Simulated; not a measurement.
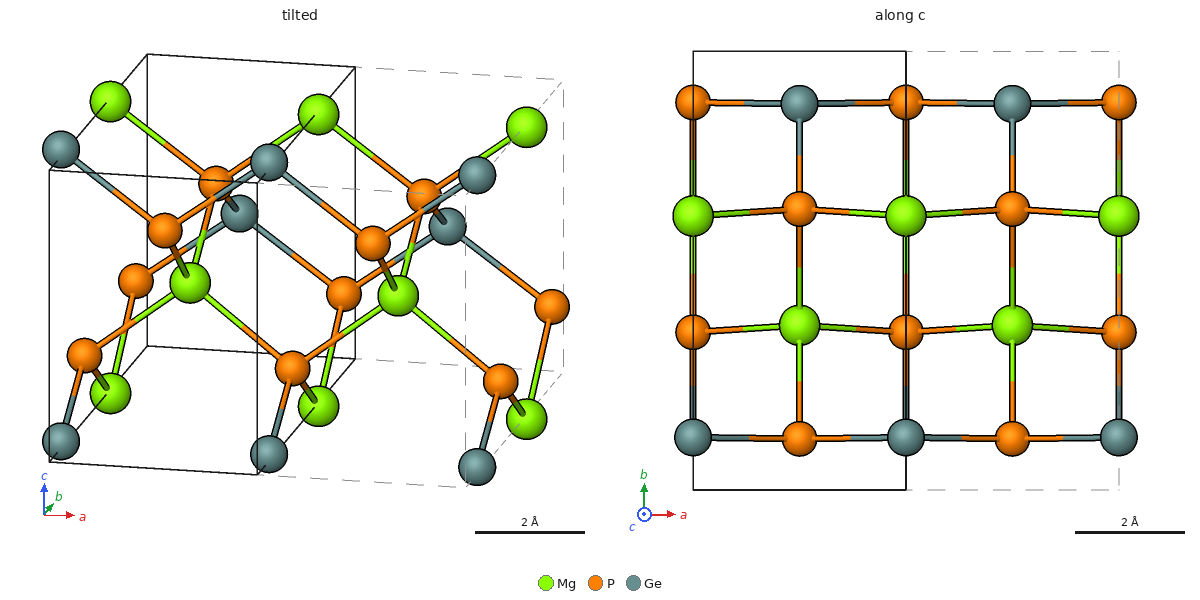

Ball-and-stick drawing of the structure, looking slightly off an axis and along the c axis. Shown are 2×1×1 repeats of the conventional unit cell, one of them outlined in solid lines.

MgGeP2, space group Pmn2_1 (No. 31), a = 3.93 Å, b = 8.11 Å, c = 5.59 Å, α = 90.00°, β = 90.00°, γ = 90.00°.

Method used: DFT, PBE with spin-orbit coupling, plane waves, PAW. It ran with cutoff 420 eV, a 6×4×6 mesh of k-points, Fermi-Dirac smearing of 0.02 eV, no moments seeded, so the run stays non-magnetic, spinor wavefunctions.

How large a gap does the method give, if there is one?

A semiconductor at this level, with a gap of 0.22 eV, indirect; the smallest direct gap is 0.29 eV.

What pressure does the calculation give for this cell?

The computed pressure is 1.7 GPa (compressed: it would expand).

The model was built from a structure type filled with these elements by a generator (whether the compound takes this form wasn't checked). Earlier steps of the study may have refined or changed the cell and positions. The program was used for an electronic-structure calculation on it.

Cost: the run behind this (8 atoms in its input) took 15 s (wall time) on one NVIDIA H100 GPU, with 2 threads of AMD EPYC 7R13 (Zen 3). The host was shared, so the time is rough. The program was a development build.
